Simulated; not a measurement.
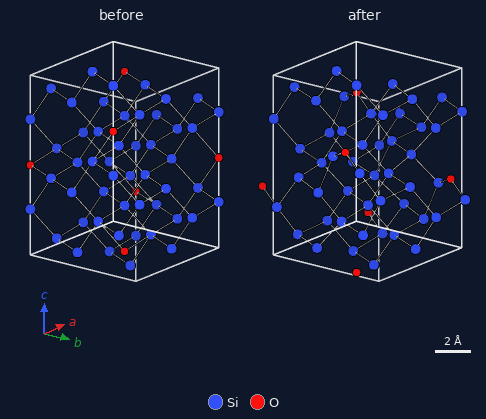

The structure of a defect cell of composition Si16O before (left) and after (right) a relaxation, at one scale.

Style: ball-and-stick. Shown: the larger cell on standard axes (2 times the calculation's cell) (origin shifted), from a free direction.

It is an interstitial O in diamond Si. The run was meant to prepare an end point of a later path (interstitial hop) calculation, from a guessed geometry; whether the relaxed structure still is that end point isn't judged here.

Method: DFT PBEsol, scalar-relativistic, plane waves, PAW. Set-up: plane-wave cutoff 420 eV; k-point mesh 2 × 2 × 2; occupations gaussian; smearing width 0.05 eV; collinear spin; atoms relaxed in a fixed cell; force threshold 0.03 eV/Å; at most 60 steps.

Q: Describe what moved and what it gained.

A: Over 17 geometry steps the energy falls by 3.483 eV per cell of the calculation. Largest force component: 0.44 eV/Å at the start, 0.024 eV/Å at the end. The O atom moves most: 1.39 Å along [−1 −1 −2]. Largest moves by element: O 1.39 Å, Si 0.39 Å. The cell stays as it was. Near-neighbour distances that change, for instance: O–Si 2.389 → 3.530 Å, O–Si 2.662 → 1.662 Å, O–Si 2.375 → 3.060 Å, O–Si 2.331 → 1.662 Å. New near contacts form, among them: O–Si (2.66 → 1.66 Å). Among the angles between lasting bonds that change: Si–Si–Si 109.5° → 91.9°, Si–Si–Si 109.5° → 121.7°, Si–Si–Si 109.5° → 118.8°. The program noted that the starting moments weren't kept. The run took 2.9 min on 2 threads of Arm Neoverse V1, on a shared host, peak memory 0.76 GiB.

Limits of the set-up: the periodic images lie only 7.7 Å apart, so the values are limited by the cell's size.
